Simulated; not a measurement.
## Single-point calculation of Co (part 2 of 2)

The same run, continued: Co (I4/mmm, 2 atoms in the cell); DFT, r2SCAN0, plane waves (500 eV) with PAW, scalar-relativistic, spin-polarised; cutoff 500 eV, 7×7×4 k-mesh, Fermi–Dirac smearing of 0.1 eV, collinear spins. The geometry comes from this level: r2SCAN.

Geometry of the input (Å; fractional positions):
```
2.3678  0.0000  0.0000
0.0000  2.3678  0.0000
0.0000  0.0000  3.9494
Co 0.0000  0.0000  0.0000
Co 0.5000  0.5000  0.5000
```

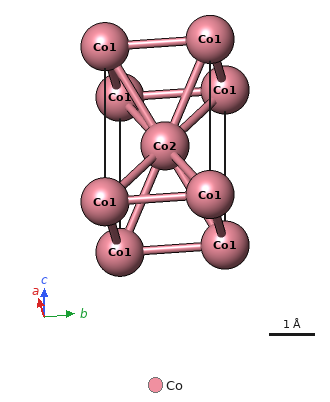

Figure 1. The structure as given in the input (ball-and-stick view of the cell of the calculation, seen at an oblique angle; atoms are numbered from 1 in the order of the input).

The program's output, continued
```
SCF iter   1: F=—  HF=-10256.558573 eV  |F-HF|=—  |Δ(HF+E_count)|=         —  Δρ=4.19e-2 (↑4.18e-2 ↓4.19e-2)  dr2=1.94e-1  dr2_τ=3.25e-3  dr2_m=3.41e-1  M=0.000 μB ∫|m|=4.323 μB  β_m=0.30  ethr=2.98e-5  ⟨swp⟩=4.3  Hψ=7507  notcnv=0
preconditioner: auto → none  [metal: Δε(μ)=0.104 eV  Ē_g=12.685 eV  σ=0.100 eV  W_gap=0.25  n_scr=6 (ndim 8)  ℏωp=33.5 eV  f_vac=0.000  D(μ)=0.88/eV (n_scr^D=6)]
SCF iter   2: F=—  HF=-10256.591695 eV  |F-HF|=—  |Δ(HF+E_count)|=   3.31e-2  Δρ=3.14e-2 (↑3.14e-2 ↓3.14e-2)  dr2=2.20e-1  dr2_τ=8.30e-3  dr2_m=1.92e-1  M=-0.000 μB ∫|m|=4.349 μB  β_m=0.65  ethr=2.98e-5  ⟨swp⟩=3.0  Hψ=2558  notcnv=0
SCF iter   3: F=—  HF=-10256.640991 eV  |F-HF|=—  |Δ(HF+E_count)|=   4.93e-2  Δρ=7.29e-3 (↑7.18e-3 ↓7.29e-3)  dr2=3.02e-1  dr2_τ=7.70e-5  dr2_m=7.67e-4  M=0.000 μB ∫|m|=4.446 μB  β_m=0.49  ethr=1.99e-5  ⟨swp⟩=4.0  Hψ=4034  notcnv=0
SCF iter   4: F=—  HF=-10256.634806 eV  |F-HF|=—  |Δ(HF+E_count)|=   6.18e-3  Δρ=9.39e-4 (↑9.39e-4 ↓8.21e-4)  dr2=7.12e-5  dr2_τ=1.10e-5  dr2_m=9.86e-5  M=-0.000 μB ∫|m|=4.438 μB  β_m=0.61  ethr=1.99e-5  ⟨swp⟩=4.0  Hψ=4094  notcnv=0
SCF iter   5: F=—  HF=-10256.634807 eV  |F-HF|=—  |Δ(HF+E_count)|=   2.28e-7  Δρ=6.19e-4 (↑3.75e-4 ↓6.19e-4)  dr2=1.44e-4  dr2_τ=9.38e-7  dr2_m=1.04e-5  M=0.002 μB ∫|m|=4.440 μB  β_m=0.66  ethr=2.09e-7  ⟨swp⟩=3.5  Hψ=3126  notcnv=0
SCF iter   6: F=—  HF=-10256.634973 eV  |F-HF|=—  |Δ(HF+E_count)|=   1.67e-4  Δρ=1.64e-3 (↑1.64e-3 ↓1.49e-3)  dr2=1.56e-3  dr2_τ=4.39e-6  dr2_m=7.79e-5  M=-0.007 μB ∫|m|=4.440 μB  β_m=0.41  ethr=2.09e-7  ⟨swp⟩=4.0  Hψ=3797  notcnv=0  recentre
SCF iter   7: F=—  HF=-10256.634795 eV  |F-HF|=—  |Δ(HF+E_count)|=   1.78e-4  Δρ=4.32e-5 (↑4.06e-5 ↓4.32e-5)  dr2=1.72e-7  dr2_τ=2.07e-8  dr2_m=1.99e-7  M=0.000 μB ∫|m|=4.440 μB  β_m=0.71  ethr=2.09e-7  ⟨swp⟩=4.0  Hψ=3277  notcnv=0
SCF iter   8: F=-10256.634796 eV  HF=-10256.634796 eV  |F-HF|=1.48e-8  |Δ(HF+E_count)|=   7.31e-7  Δρ=1.02e-5 (↑6.14e-6 ↓1.02e-5)  dr2=1.82e-8  dr2_τ=2.65e-9  dr2_m=4.30e-9  M=-0.000 μB ∫|m|=4.440 μB  ethr=5.06e-10  ⟨swp⟩=4.0  Hψ=4517  notcnv=0
SCF 2 converged in 8 iterations: F = -10256.634796 eV  dr2 = 1.82e-8
[... from here on the iterations of each SCF are left out, up to the last one ...]
hybrid outer 1: dexx = +3.670e-1 eV, tail = 7.75e-1 eV
Frozen-core exchange: fock
preconditioner: auto → none  [insulator: Δε(μ)=0.571 eV  Ē_g=13.090 eV  σ=0.100 eV  W_gap=0.89  n_scr=6 (ndim 8)  ℏωp=33.5 eV  f_vac=0.000  D(μ)=0.09/eV (n_scr^D=0)]
SCF 3 converged in 8 iterations: F = -10257.205785 eV  dr2 = 1.98e-8
hybrid outer 2: dexx = +1.084e-1 eV, tail = 1.32e-1 eV, magnetization grown 1.0555 times (not accepted), Δε = 8.76e-1 eV (about 5.95e-1 eV left of the loop's levels)
Frozen-core exchange: fock
preconditioner: auto → none  [insulator: Δε(μ)=0.624 eV  Ē_g=13.283 eV  σ=0.100 eV  W_gap=0.91  n_scr=6 (ndim 8)  ℏωp=33.5 eV  f_vac=0.000  D(μ)=0.07/eV (n_scr^D=0)]
SCF 4 converged in 7 iterations: F = -10257.349867 eV  dr2 = 1.95e-9
hybrid outer 3: dexx = +1.596e-2 eV, tail = 2.31e-2 eV, magnetization grown 1.0164 times (not accepted), Δε = 6.18e-1 eV (about 4.48e-1 eV left of the loop's levels)
Frozen-core exchange: fock
preconditioner: auto → none  [insulator: Δε(μ)=0.309 eV  Ē_g=13.351 eV  σ=0.100 eV  W_gap=0.63  n_scr=6 (ndim 8)  ℏωp=33.5 eV  f_vac=0.000  D(μ)=0.22/eV (n_scr^D=0)]
eigensolver tolerance schedule: the retry pair's looser diagonalisation over-reported the residual by 0.18 of it (diagonalisation noise at 0.20 of the residual, at the tolerance the schedule requests for it); recorded, not acted on — ethr = c·dr2/N_el stays at c = 1.0e-1
SCF 5 converged in 7 iterations: F = -10257.374953 eV  dr2 = 3.30e-9
hybrid outer 4: dexx = +7.287e-3 eV, tail = 1.85e-2 eV, magnetization grown 1.0030 times (not accepted), Δε = 1.71e-1 eV (about 2.31e-1 eV left of the loop's levels)
Frozen-core exchange: fock
preconditioner: auto → none  [metal: Δε(μ)=0.209 eV  Ē_g=13.398 eV  σ=0.100 eV  W_gap=0.45  n_scr=6 (ndim 8)  ℏωp=33.5 eV  f_vac=0.000  D(μ)=0.40/eV (n_scr^D=2)]
SCF 6 converged in 7 iterations: F = -10257.391389 eV  dr2 = 6.02e-8
hybrid outer 5: dexx = +1.458e-2 eV, tail = inf eV, first dr2_mag = 1.26e-3 eV (risen), Δε = 2.61e-1 eV (about 7.08e-1 eV left of the loop's levels)
Frozen-core exchange: fock
preconditioner: auto → none  [insulator: Δε(μ)=0.299 eV  Ē_g=13.406 eV  σ=0.100 eV  W_gap=0.63  n_scr=6 (ndim 8)  ℏωp=33.5 eV  f_vac=0.000  D(μ)=0.31/eV (n_scr^D=2)]
SCF 7 converged in 8 iterations: F = -10257.423950 eV  dr2 = 9.01e-10
hybrid outer 6: dexx = +2.370e-2 eV, tail = inf eV, first dr2_mag = 2.88e-3 eV (risen), Δε = 5.19e-1 eV (about 1.03e2 eV left of the loop's levels)
Frozen-core exchange: fock
preconditioner: auto → none  [insulator: Δε(μ)=0.499 eV  Ē_g=13.431 eV  σ=0.100 eV  W_gap=0.85  n_scr=6 (ndim 8)  ℏωp=33.5 eV  f_vac=0.000  D(μ)=0.13/eV (n_scr^D=0)]
SCF 8 converged in 6 iterations: F = -10257.459824 eV  dr2 = 1.16e-8
hybrid outer 7: dexx = +5.265e-3 eV, tail = inf eV, Δε = 4.43e-1 eV (about 2.03e0 eV left of the loop's levels)
Frozen-core exchange: fock
preconditioner: auto → none  [insulator: Δε(μ)=0.621 eV  Ē_g=13.442 eV  σ=0.100 eV  W_gap=0.91  n_scr=6 (ndim 8)  ℏωp=33.5 eV  f_vac=0.000  D(μ)=0.08/eV (n_scr^D=0)]
SCF 9 stopped early in 3 iterations: F = -10257.468539 eV  dr2 = 6.29e-5
hybrid outer 8: dexx = +1.775e-3 eV, tail = 2.77e-3 eV, Δε = 2.75e-1 eV (about 3.11e-1 eV left of the loop's levels)
Frozen-core exchange: fock
preconditioner: auto → none  [insulator: Δε(μ)=0.669 eV  Ē_g=13.446 eV  σ=0.100 eV  W_gap=0.93  n_scr=6 (ndim 8)  ℏωp=33.5 eV  f_vac=0.000  D(μ)=0.07/eV (n_scr^D=0)]
SCF 10 converged in 8 iterations: F = -10257.468836 eV  dr2 = 6.54e-8
hybrid outer 9: dexx = +1.375e-4 eV, tail = 8.63e-6 eV, Δε = 4.02e-2 eV (about 1.14e-2 eV left of the loop's levels)
Frozen-core exchange: fock
SCF iter   1: F=—  HF=-10257.468835 eV  |F-HF|=—  |Δ(HF+E_count)|=         —  Δρ=7.06e-6 (↑4.43e-6 ↓7.06e-6)  dr2=5.11e-9  dr2_τ=6.16e-10  dr2_m=6.28e-9  M=0.000 μB ∫|m|=4.773 μB  β_m=0.30  ethr=7.20e-9  ⟨swp⟩=4.0  Hψ=3044  notcnv=0
preconditioner: auto → none  [insulator: Δε(μ)=0.674 eV  Ē_g=13.447 eV  σ=0.100 eV  W_gap=0.93  n_scr=6 (ndim 8)  ℏωp=33.5 eV  f_vac=0.000  D(μ)=0.07/eV (n_scr^D=0)]
SCF iter   2: F=-10257.468835 eV  HF=-10257.468835 eV  |F-HF|=2.08e-9  |Δ(HF+E_count)|=   1.12e-8  Δρ=4.14e-6 (↑4.14e-6 ↓3.76e-6)  dr2=3.90e-9  dr2_τ=2.14e-10  dr2_m=2.92e-9  M=0.000 μB ∫|m|=4.773 μB  ethr=5.51e-12  ⟨swp⟩=4.6  Hψ=4539  notcnv=0
SCF 11 converged in 2 iterations: F = -10257.468835 eV  dr2 = 3.90e-9
```

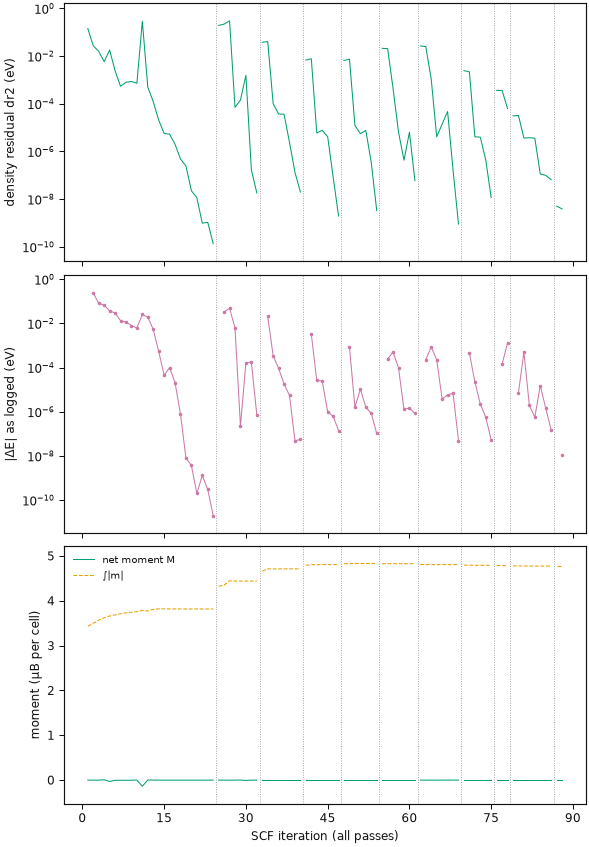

Figure 2. Convergence of the self-consistent field: density residual dr2, size of the energy change and magnetic moment against the SCF iteration. The run starts with a semilocal functional; after that each stretch between dotted lines is one SCF of the hybrid functional between two exact rebuilds of the exchange operator by the outer loop. Early passes are stopped at a loose threshold. The 11 passes take 2 to 24 iterations each, 88 in all. The net moment starts and ends at 0.0 μB per cell.

```
hybrid outer 10: dexx = +1.490e-8 eV, tail = 2.64e-8 eV, Δε = 7.31e-4 eV (about 4.55e-4 eV left of the loop's levels)
this state was not tested for a lower state beside it, because the functional holds exact exchange (a hybrid, or Hartree-Fock), whose exchange loop this test does not read (fock_operator); the stability check (scf.self_checks: high) cannot read this state: a pseudopotential is PAW: the check reads norm-conserving sets alone
hybrid SCF converged: 10 outer / 64 inner (+24 warm-up), last move |dexx| = 1.49e-8 eV, tail = 2.64e-8 eV
Magnetization: 0.0000 μB (17.0000 up, 17.0000 down)
Absolute magnetization: 4.7714 μB (∫|ρ↑−ρ↓|, with the PAW one-centre terms)
Spin contamination: 2.3144 ħ² per cell (⟨S²⟩ above its minimum at these occupations)
Per-site moments (μB) at R_I (Å): [(2.261476362307126, 0.9767188791112499), (-2.2614686209168604, 0.9767188791112499)]
Free energy (F): -10257.468835 eV
Frozen-core exchange: fock
Harris-Foulkes:  -10257.468835 eV  (|F-HF|=2.08e-9)
Internal energy: -10257.465464 eV  (E = F + TS)
E sigma→0 (E₀):  -10257.467149 eV
Entropy (-TS):   -0.003371 eV (-1.685 meV/atom)
Fermi energy:    18.757008 eV
--- Per-component energies (eV) ---
  E_band       = -658.845333
  E_kinetic    = 906.000498
  E_local      = -5743.774171  (includes V_loc(G=0)·N_el)
  E_nonlocal   = 925.060559
  E_hartree    = 2410.735281
  E_xc         = -241.909519
  E_vxc        = -347.614729  (∫ρ·V_xc dr)
  E_exx        = -185.018249  (= α·E_x^exact, valence–valence)
  E_paw        = -2939.803019  (= ΣΔE_a)
  E_vpaw       = -870.011302  (= ΣTr[D̂ρ^β])
  E_aug_tail   = 0.000067  (compensation charges beyond the density's cutoff)
  E_vtau       = 20.059453  (kinetic-family band-sum trace: ∫τ·v_τ [+ j·A + Jᵃ·Aᵃ] dr)
  E_ewald      = -5387.925410
  E_core_change = -0.831500  (= ΣΔE_core)
  E_smearing   = -0.003371  (= −TS)
  E_closure    = -0.000000  (closes the sum)
  Σ components = -10257.468835   (vs F -10257.468835, Δ=0.00e0)
--- Band table (eV; the first three rows and the last of 60) ---
  k-point 0 ↑: bands = ["-87.9160", "-83.6977", "-48.5531", "-48.5531", "-48.5256", "-44.1667", "-44.0283", "-44.0283", "6.9503", "10.7130", "11.1282", "13.0036", "13.0036", "13.1087", "13.3910", "14.2905", "17.3035", "22.1683", "22.1683", "23.3217"]
  k-point 1 ↑: bands = ["-87.9159", "-83.6979", "-48.5530", "-48.5530", "-48.5234", "-44.1675", "-44.0291", "-44.0291", "7.6853", "10.6837", "11.2321", "12.9795", "13.0403", "13.0403", "13.3936", "13.8510", "15.3025", "22.0483", "22.0483", "23.3159"]
  k-point 2 ↑: bands = ["-87.9158", "-83.6981", "-48.5528", "-48.5528", "-48.5214", "-44.1686", "-44.0298", "-44.0298", "9.5173", "9.5862", "11.3532", "12.8330", "12.8826", "13.0776", "13.0776", "13.3963", "14.3533", "21.9266", "21.9266", "23.3105"]
  k-point 29 ↓: bands = ["-87.8505", "-83.6185", "-48.7978", "-48.7965", "-48.4685", "-44.3358", "-44.3322", "-44.0866", "10.1945", "11.3910", "11.5224", "13.9269", "15.1603", "15.2029", "15.8477", "17.1633", "17.3276", "18.0109", "25.6292", "26.2035"]
  guard bands above this table: 3 of the run's 23 bands. The solve was not asked for them (output.publish_guard_bands: true or output.eigenvalues: true publishes all)
```

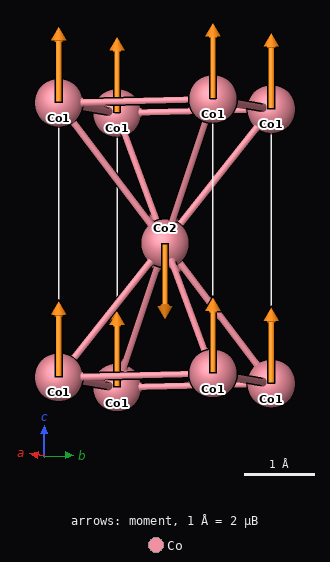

Figure 3. Magnetic moments of the sites as orange arrows (ball-and-stick view of the cell of the calculation, seen at an oblique angle; atoms are numbered from 1 in the order of the input); small moments hardly show. The run is collinear, so the axis drawn is arbitrary. Site moments: Co1 (2.26 μB); Co2 (−2.26 μB). They are counted near the atoms and needn't add up to the moment of the cell.

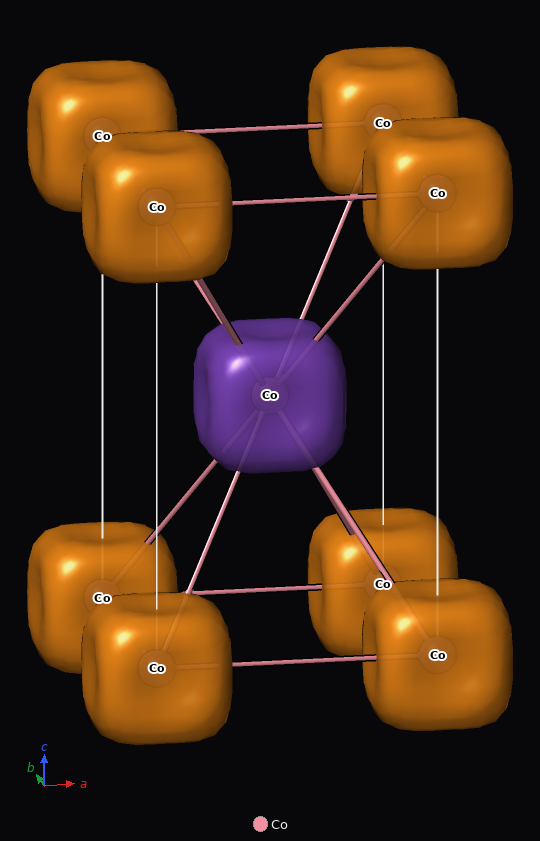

Figure 4. Isosurfaces of the spin density (up minus down) at +0.4 (orange) and −0.4 e/Å³ (purple), seen slightly off an axis. Sticks mark near contacts. The outline is the cell set on symmetry axes of the magnetic structure. The cell of the calculation (2 atoms) carries 0.0 μB net. Core electrons are frozen (PAW), so the fields are smoothed inside the atomic spheres.

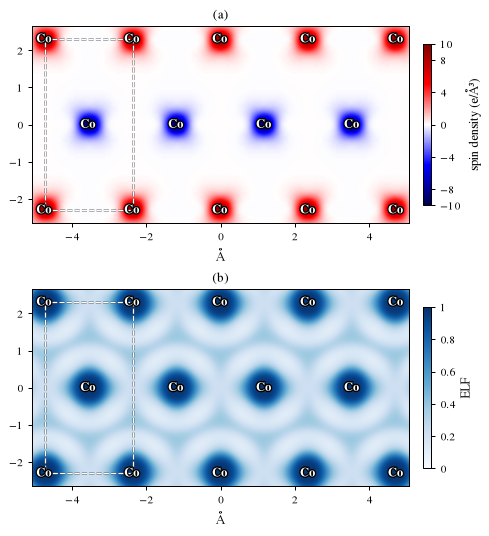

Figure 5. (a) spin density (up minus down); (b) ELF on the (011̄) plane of the conventional cell of the magnetic structure. The section cuts through Co sites. Co–Co (2.37 Å): the ELF is about 0.20 at the midpoint; no shared electron pair. Co–Co (2.59 Å): the ELF is about 0.30 at the midpoint; no shared electron pair. The strong features right at Co lie inside the PAW spheres (semicore, d or f shells) and say nothing about bonding. The cell of the calculation (2 atoms) carries 0.0 μB net.

Summary

| quantity | value |
| --- | --- |
| outcome | converged |
| space group (tolerance 0.01 Å) | I4/mmm (139) |
| electrons treated | 34 |
| free energy | −10257.4688 eV |
| Fermi energy | 18.757 eV |
| net moment of the cell | 0.00 μB |
| integrated absolute moment | 4.77 μB |
| wall time | 39 s (CPU time 2.4 min) |
| peak memory | 0.96 GiB |

The program warns: the state was not tested for a lower one.

Hardware used: 4 threads of Arm Neoverse V2. The host was shared, and the program was a development build.
